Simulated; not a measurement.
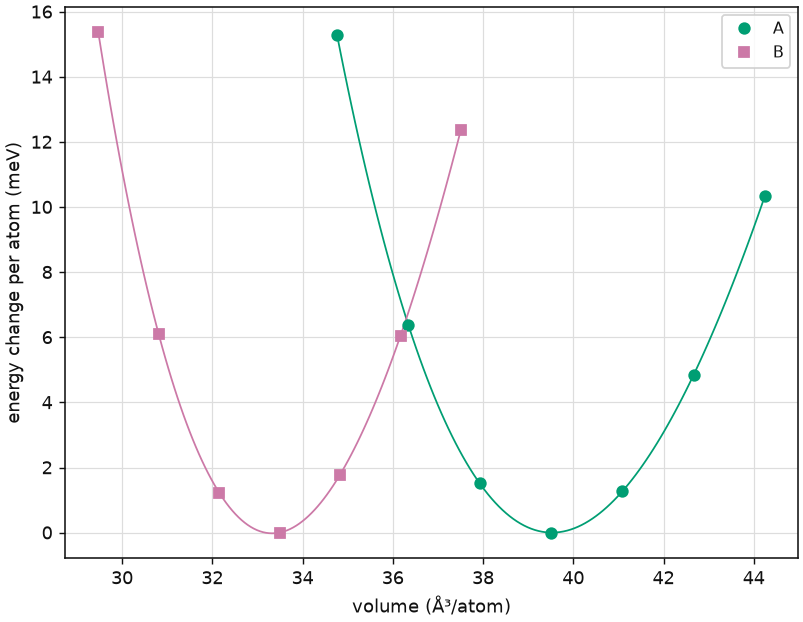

The figure compares two calculations of the energy against volume, each curve from its own zero. The first is for Na, space group Fm-3m (No. 225).

The cell holds 1 atom.

How it was computed, with an electronic-structure code: plane-wave DFT, scalar-relativistic PAW made under PBE with cores redone for the functional, no dispersion; the given relaxed cell is scaled uniformly, energy at zero smearing counts from the unscaled cell, pressure at the given Fermi-Dirac smearing is positive in compression. Level: RPBE, no spin polarisation.

| setting | value |
| --- | --- |
| wave cutoff | 420 eV |
| smearing width | 0.1 eV |
| k mesh | 11×11×11 |

In the second, the level changes from RPBE to LDA, each curve being scaled from that level's own relaxed cell. The second calculation uses k mesh 12×12×12.

**Which of A and B is the second calculation, and what did the change do?**

B. The equilibrium volume falls from 39.53 to 33.33 Å³/atom (−16 %) and the bulk modulus rises from 7.01 to 9.13 GPa (+30 %). As usual, the local density approximation binds more tightly than this gradient-corrected functional.

V0 and the bulk modulus come from third-order Birch–Murnaghan fits.

Time and hardware: 14 timed runs behind this needed 0.86 to 1.7 s of wall time each (median 1 s), on 2 threads (processor not recorded). The program was a development build.
